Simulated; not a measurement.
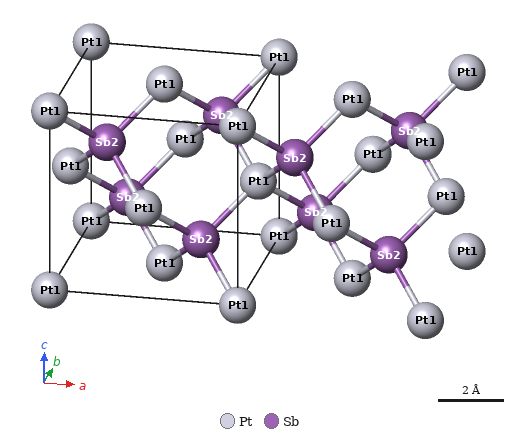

The starting point is a crystal of SbPt (built on the zincblende type). A ball-and-stick model of the conventional cell (4 times the calculation's cell), repeated 2 × 1 × 1 with one cell outlined, seen from a free direction. Lengths and directions refer to the drawn axes.

Level of theory: DFT r2SCAN, scalar-relativistic, plane waves, PAW. Settings: plane-wave cutoff 500 eV; k-point mesh 10 × 10 × 10; occupations gaussian; smearing width 0.05 eV; no spin polarisation.

The variant: The cell is strained by +0.4 % along [1 3 −2], −0.1 % along [3 −1 1], −1.3 % along [0 2 3] (volume −0.9 %) and atoms are displaced by 0.09 Å relative to the cell: Pt1 0.09 Å along [3 1 3], Sb2 0.09 Å along [−3 −1 −3]. No relaxation follows.

Input
```yaml
crystal:
  lattice:
    - [-0.0063575019, 2.9771094675, 2.9926218284]
    - [2.9697173539, 0.0223879971, 2.9638763294]
    - [2.9730466296, 2.9516932442, 0.0190587214]
  atoms:
    - { symbol: Pt, position: [-0.001244004, -0.0033925404, 0.0229405979] }
    - { symbol: Sb, position: [0.251244004, 0.2533925404, 0.2270594021] }
basis:
  ecutwfc: 500
  ecutrho_ratio: 4
kpoints:
  mp_grid: { grid: [10, 10, 10] }
hamiltonian:
  xc: r2scan
scf:
  occupations: { method: gaussian, width: 0.05 }
output:
  forces: true
  stress: true
  eigenvalues: true
```

Command:
```bash
dft run input.yaml --threads 2 --pin off --max-ram 2662MiB --backend cpu --events-out ev --progress --plain --runs-dir out
```

### What is the effect?

The energy rises by 66.6 meV per atom. The pressure goes from 0.0 to 2.2 GPa. The principal stresses (compression positive) are 9.5 GPa roughly along [2 −2 1], 2.0 GPa along [2 0 −3], −4.8 GPa along [3 3 2]. The largest forces, 1.6 eV/Å, act on Pt1 and Sb2; on Pt1 it points along [−2 0 −3]. The forces mostly point back along the displacements (cosine −0.96). Some distances before and after: Pt–Sb 2.576 → 2.456 to 2.714 Å. The space group (tolerance 0.01 Å) goes from F-43m (No. 216) to P1 (No. 1).

The changed structure in the same view:

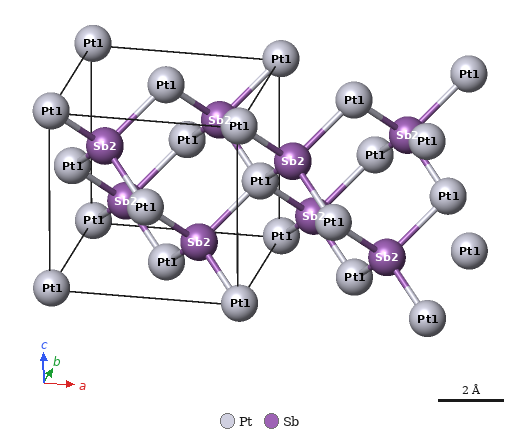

Timing: of two timed runs behind this (r2SCAN single point; inputs of 2 atoms), the shorter needed 4.8 s of wall time and the longer 51 s, on 2 threads of Arm Neoverse V2. The hosts were shared with other jobs. The program was a development build.
